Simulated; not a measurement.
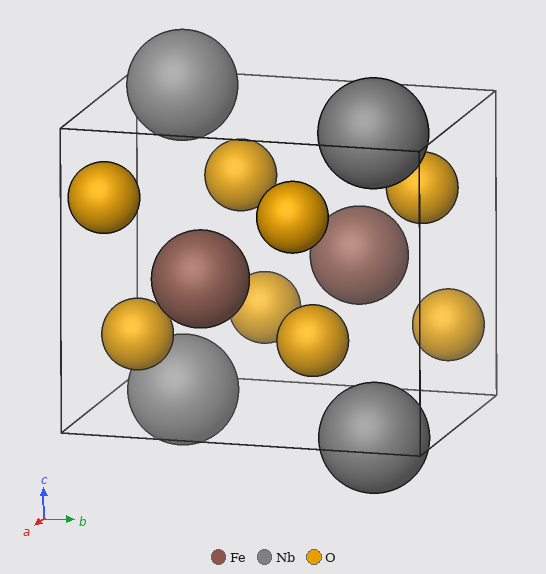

Drawn in the spheres-only manner and seen slightly off an axis. The wireframe shows the simulation cell.

```xyz
12
Lattice="4.9951 -0.0082 0.0328 -0.0092 5.5247 -0.0582 0.0256 -0.0481 4.6587" Properties=species:S:1:pos:R:3 pbc="T T T"
Fe    1.2577    3.6877    2.2306
Fe    3.7943    1.8355    2.2553
Nb    1.2892    1.0030    0.0379
Nb    3.7740    4.4708    4.6214
O     4.5972    0.5256    3.5846
O     2.8755    0.6631    1.1734
O     0.3942    4.8679    1.0628
O     2.1535    4.8546    3.4971
O     2.0648    2.0404    3.5227
O     0.4334    2.0493    1.1838
O     2.8702    3.3567    1.2165
O     4.5927    3.4273    3.4395
```

Theory: DFT, PAW plane waves, PBE+U. Numerical settings: a basis cut at 420 eV, k-mesh 4×3×4, Fermi-Dirac smearing of 0.1 eV, U_eff = 6.01 eV on Fe d, collinear spins.

Predict the magnetic state of this cell.

In the lowest state found: antiferromagnetic (within this cell). Site moments: 1 Fe +3.9 μB and 1 Fe −3.8 μB. The net spin moment of the whole cell is 0.0 μB.

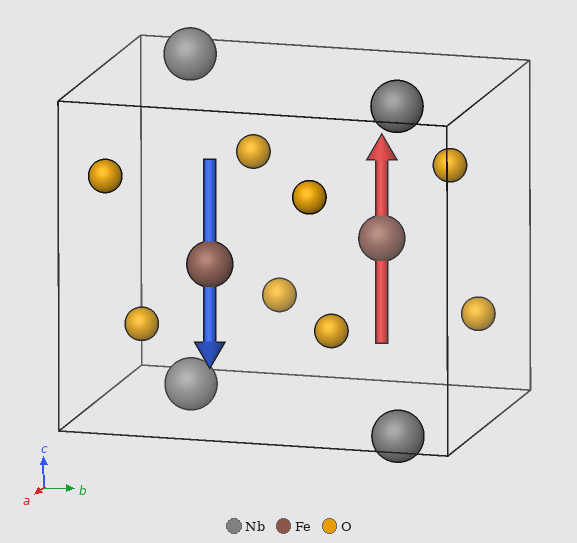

Arrows are the site magnetic moments above 0.25 μB (those induced on non-metal atoms are left out); longer means larger, and red and blue are up and down (without spin-orbit coupling the axis itself is arbitrary).

The picture shows a known structure type with the cell strained and the atoms shaken on purpose; the geometry isn't optimised. The program was used for an electronic-structure calculation on it.

At this level of theory the cell isn't at rest (compressed, at 15 GPa and force components up to 3.5 eV/Å), so its distances can differ from those at equilibrium, the more so the softer the solid, and its magnetic state may change on relaxation.

The run behind this (12 atoms in its input) took 40 s (wall time) on 2 threads (processor not recorded). Launch command: `dft run input.yaml --threads 2 --pin off --max-ram 5120MiB --backend cpu --events-out ev --progress --plain --runs-dir out`. The program was a development build.
